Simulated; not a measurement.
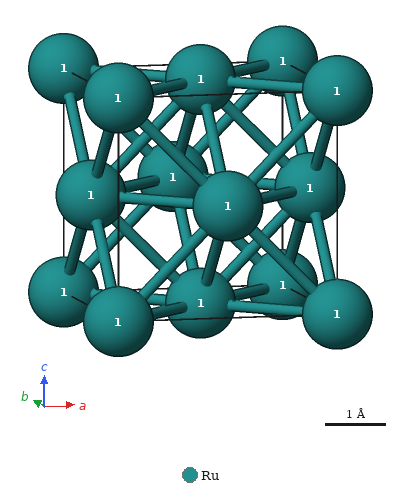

Figure 1. The input geometry (ball-and-stick view of the cell 4 times as large as that of the calculation, set on its symmetry axes, seen slightly off an axis; atoms are numbered from 1 in the order of the input). Near neighbours in the crystal (not all of them lie inside the picture): Ru has 12 Ru at 2.69 Å.

**Run report: Ru, single-point calculation**

Ru (1 atom in the cell), computed with DFT PBE, spin-orbit coupling, plane waves, PAW.

The structure was made by a generator; it need not be a known phase. It belongs to a series of runs on one base structure; here: volume 13.834 Å³/atom. Figures and captions count atoms from 1; the log counts them from 0 in places.

**The program's output**
```
Engine: dft, x86_64-unknown-linux-gnu
Pseudopotentials: kind: paw_fr
Pseudopotential: Ru, paw_fr, valence charge 16, recommended cutoff 420 eV (normal), Ru.paw#standard-fr
Functional definition: PBE
  parameter kappa = 0.804
  parameter beta = 0.06672455060314922
  exchange = pbe_x(kappa = kappa, mu = beta*pi^2/3)
  correlation = pbe_c(beta = beta)
non-collinear run that drives no moment, with spin-orbit: no starting moment large enough to seed its density (crystal.atoms[].spin), no starting occupations that ask for one, no magnetisation constraint and no magnetic field, so the semilocal B_xc is pinned to zero
Crystal: 1 atoms, lattice volume = 13.834 Å³
Basis set: ecut = 420 eV, 283 PW (Γ), exchange–correlation on 40×40×40 points (8 copies of the dense FFT grid, shifted against one another)
Bands: 24, of which v1, the nominal top of the filled ones, is band 16 counted from 1 (15 counted from 0)
Symmetry: 48 space group operations + 48 with time reversal
Magnetic group: BNS 225.117 (UNI 1619), of the structure as read, at distance tolerance 2.4e-5 Å
k-points: 195 of 5832
Projection manifold: j_resolved (fully-relativistic pseudo-atomic orbitals)
Non-local potential: Ru, projectors of the file, l = 0: 3, l = 1: 4, l = 2: 4, l = 3: 2
PAW form: soft (Blöchl's): semilocal exchange-correlation on the pseudo side does not see the compensation charge
PAW one-centre angular grid: Ru, 590 points (default); XC on 64 Gauss nodes
Initial density: superposition of atomic densities (chi_scale 0.1, normalization cell)
Initial wavefunctions: pseudopotential atomic-orbital guess
Functional: x = pbe(κ = 0.804, μ = 0.2195149727645171), c = pbe(β = 0.06672455060314922)
SCF iter   1: F=—  HF=-5880.782108 eV  |F-HF|=—  |Δ(HF+E_count)|=         —  Δρ=1.21e-1  dr2=1.99e0  dr2_m=0.00e0 (ungated)  ethr=3.10e-3  |M|=0.00e0 ∫|m|=0.00e0 μB  |m|>n=0.0e0 m-floor=0.0e0 τ_xc=0.0e0  β_m=0.30  ⟨swp⟩=6.8  Hψ=11822  notcnv=0  defer=24
preconditioner: auto → none  [metal: Δε(μ)=0.008 eV  Ē_g=11.378 eV  σ=0.050 eV  W_gap=0.09  n_scr=0 (ndim 8)  ℏωp=28.2 eV  f_vac=0.000  D(μ)=1.03/eV (n_scr^D=14)]
SCF iter   2: F=—  HF=-5880.217855 eV  |F-HF|=—  |Δ(HF+E_count)|=   5.64e-1  Δρ=4.50e-2  dr2=2.35e-1  dr2_m=0.00e0 (ungated)  ethr=3.10e-3  |M|=0.00e0 ∫|m|=0.00e0 μB  |m|>n=0.0e0 m-floor=0.0e0 τ_xc=0.0e0  β_m=0.37  ⟨swp⟩=2.6  Hψ=4852  notcnv=0  defer=592
SCF iter   3: F=—  HF=-5880.155099 eV  |F-HF|=—  |Δ(HF+E_count)|=   6.28e-2  Δρ=1.59e-2  dr2=1.07e-2  dr2_m=0.00e0 (ungated)  ethr=1.47e-3  |M|=0.00e0 ∫|m|=0.00e0 μB  |m|>n=0.0e0 m-floor=0.0e0 τ_xc=0.0e0  β_m=0.63  ⟨swp⟩=2.0  Hψ=3287  notcnv=0  defer=592
SCF iter   4: F=—  HF=-5880.152706 eV  |F-HF|=—  |Δ(HF+E_count)|=   2.39e-3  Δρ=2.32e-3  dr2=7.04e-4  dr2_m=0.00e0 (ungated)  ethr=6.66e-5  |M|=0.00e0 ∫|m|=0.00e0 μB  |m|>n=0.0e0 m-floor=0.0e0 τ_xc=0.0e0  β_m=0.60  ⟨swp⟩=2.9  Hψ=4284  notcnv=0  defer=588
SCF iter   5: F=—  HF=-5880.152491 eV  |F-HF|=—  |Δ(HF+E_count)|=   2.15e-4  Δρ=1.97e-4  dr2=2.01e-6  dr2_m=0.00e0 (ungated)  ethr=4.40e-6  |M|=0.00e0 ∫|m|=0.00e0 μB  |m|>n=0.0e0 m-floor=0.0e0 τ_xc=0.0e0  β_m=0.74  ⟨swp⟩=2.3  Hψ=3091  notcnv=0  defer=588
SCF iter   6: F=—  HF=-5880.152491 eV  |F-HF|=—  |Δ(HF+E_count)|=   6.26e-8  Δρ=1.52e-5  dr2=1.26e-8  dr2_m=0.00e0 (ungated)  ethr=6.25e-10  |M|=0.00e0 ∫|m|=0.00e0 μB  |m|>n=0.0e0 m-floor=0.0e0 τ_xc=0.0e0  β_m=0.76  ⟨swp⟩=8.7  Hψ=12279  notcnv=0
SCF iter   7: F=-5880.152491 eV  HF=-5880.152491 eV  |F-HF|=1.18e-10  |Δ(HF+E_count)|=   1.94e-9  Δρ=2.48e-6  dr2=2.39e-10  dr2_m=0.00e0 (ungated)  ethr=7.90e-11  |M|=0.00e0 ∫|m|=0.00e0 μB  |m|>n=0.0e0 m-floor=0.0e0 τ_xc=0.0e0  ⟨swp⟩=1.0  Hψ=6784  notcnv=0
SCF 1 converged in 7 iterations: F = -5880.152491 eV  dr2 = 2.39e-10
  greatest PAW one-centre occupation: 0.998 electrons in one spin orbital (limit 2), on the Ru atom at site 0 (counted from 0), in its partial waves of l = 0
SCF converged after 7 iterations
Magnetization: |M| = 0.0000 μB,  M = (+0.0000, +0.0000, +0.0000) μB
Absolute magnetization: 0.0000 μB (∫|m|)
  site 0: m = (+0.0000, +0.0000, +0.0000) μB, |m| = 0.0000 μB  (R = 1.11 Å)
Free energy (F): -5880.152491 eV
Harris-Foulkes:  -5880.152491 eV  (|F-HF|=1.18e-10)
Internal energy: -5880.151132 eV  (E = F + TS)
E sigma→0 (E₀):  -5880.151811 eV
Entropy (-TS):   -0.001359 eV (-1.359 meV/atom)
Fermi energy:    22.864637 eV
--- Per-component energies (eV) ---
  E_band       = -60.674473
  E_kinetic    = 513.678602
  E_local      = -1276.783229  (includes V_loc(G=0)·N_el)
  E_nonlocal   = 342.825240
  E_hartree    = 410.164791
  E_xc         = -190.376141
  E_vxc        = -239.000733  (∫ρ·V_xc dr)
  E_paw        = -3462.037983  (= ΣΔE_a)
  E_vpaw       = -221.723333  (= ΣTr[D̂ρ^β])
  E_aug_tail   = -0.000198  (compensation charges beyond the density's cutoff)
  E_ewald      = -2217.622214
  E_smearing   = -0.001359  (= −TS)
  E_closure    = -0.000000  (closes the sum)
  Σ components = -5880.152491   (vs F -5880.152491, Δ=0.00e0)
--- Forces (eV/Å), atoms counted from 1 ---
  atom   1  Ru    -0.00000000     0.00000000    -0.00000000
  max |Σ_I F_I| component: 1.58e-29 eV/Å
--- Stress (GPa, compression-positive) ---
       -0.000087      -0.000000       0.000000
        0.000000      -0.000087      -0.000000
        0.000000      -0.000000      -0.000087
  P = ⅓ Tr σ = -0.0001 GPa (-0.001 kbar)
--- Band table (eV; the first three rows and the last of 195) ---
  k-point 0: bands = ["-50.0604", "-50.0604", "-21.8744", "-21.8744", "-18.3905", "-18.3905", "-18.3905", "-18.3905", "15.1156", "15.1156", "20.3211", "20.3211", "20.3211", "20.3211", "20.5315", "20.5315", "22.7959", "22.7959", "22.7959", "22.7959", "37.7779", "37.7779", "43.1881", "43.1881"]
  k-point 1: bands = ["-50.0554", "-50.0554", "-21.8858", "-21.8858", "-18.4147", "-18.4147", "-18.3949", "-18.3949", "15.2450", "15.2450", "20.2845", "20.2845", "20.3708", "20.3708", "20.5598", "20.5598", "22.7554", "22.7554", "22.7669", "22.7669", "37.9911", "37.9911", "42.6628", "42.6628"]
  k-point 2: bands = ["-50.0410", "-50.0410", "-21.9189", "-21.9189", "-18.4837", "-18.4837", "-18.4077", "-18.4077", "15.6151", "15.6151", "20.1398", "20.1398", "20.4979", "20.4979", "20.6924", "20.6924", "22.6613", "22.6613", "22.7088", "22.7088", "38.5740", "38.5740", "41.3845", "41.3845"]
  k-point 194: bands = ["-49.8372", "-49.8372", "-22.3640", "-22.3640", "-19.1025", "-19.1025", "-18.8879", "-18.8879", "18.0472", "18.0472", "19.0526", "19.0526", "20.0700", "20.0700", "22.5273", "22.5273", "25.1141", "25.1141", "32.4920", "32.4920", "33.9265", "33.9265", "34.7872", "34.7872"]
--- Löwdin populations: 1 site ---
  site symbol       q [e]
     0     Ru     15.9098
  spilling = 0.005635 (of n_electrons = 16.000000)
```

**File populations.tsv**
```
# site	symbol	l	j	q
# orbitals = lowdin
# n_electrons = 16.000000
# spilling = 0.005635
0	Ru	0_4S	0.5	1.957665
0	Ru	0_5S	0.5	0.788168
0	Ru	1_4P	0.5	1.998329
0	Ru	1_4P	1.5	3.995662
0	Ru	2_4D	1.5	2.960435
0	Ru	2_4D	2.5	4.209589
```

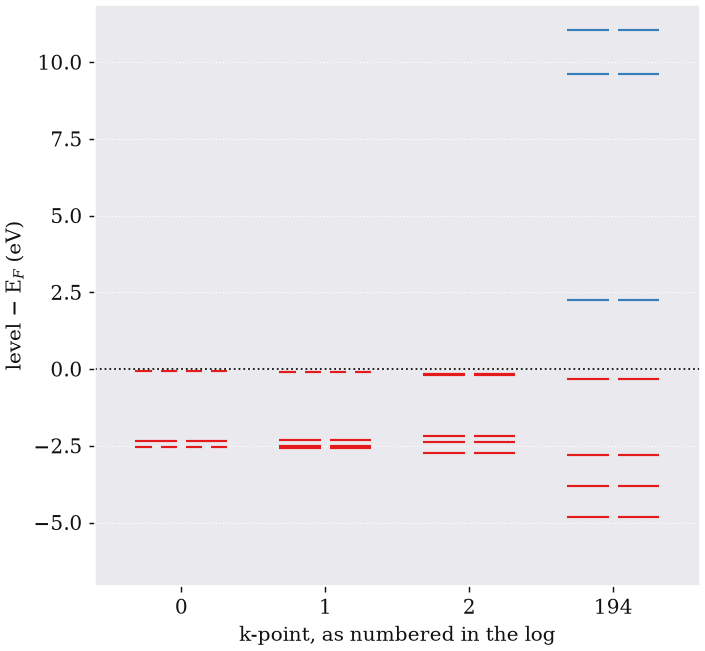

Figure 2. Kohn–Sham levels near the Fermi level (dotted) at the few k-points that the log prints; levels within 0.02 eV of each other stand side by side. The system is metallic on the full mesh.

This output came from the following input.

**The input**
```yaml
crystal:
  lattice:
    - [0.0, 1.90533123, 1.90533123]
    - [1.90533123, 0.0, 1.90533123]
    - [1.90533123, 1.90533123, 0.0]
  atoms:
    - { symbol: Ru, position: [0.0, 0.0, 0.0] }
basis:
  ecutwfc: 420
  ecutrho_ratio: 4
kpoints:
  mp_grid: { grid: [18, 18, 18] }
hamiltonian:
  xc: pbe
scf:
  occupations: { method: gaussian, width: 0.05 }
output:
  forces: true
  stress: true
  eigenvalues: true
  populations: true
magnetization:
  noncollinear: true
  spin_orbit: true
```

**Summary**

| quantity | value |
| --- | --- |
| outcome | converged |
| space group (tolerance 0.01 Å) | Fm-3m (225) |
| electrons treated | 16 |
| free energy | −5880.1525 eV |
| Fermi energy | 22.865 eV |
| gap on the k-point mesh | none (metallic) |
| net moment of the cell | 0.00 μB |
| integrated absolute moment | 0.00 μB |
| pressure | 0.00 GPa |
| largest force (length of the vector) | under 0.001 eV/Å |
| hardware | 4 threads of an x86-64 CPU, shared host |
| wall time | 2.4 s (CPU time 8.3 s) |
| peak memory | 0.56 GiB |
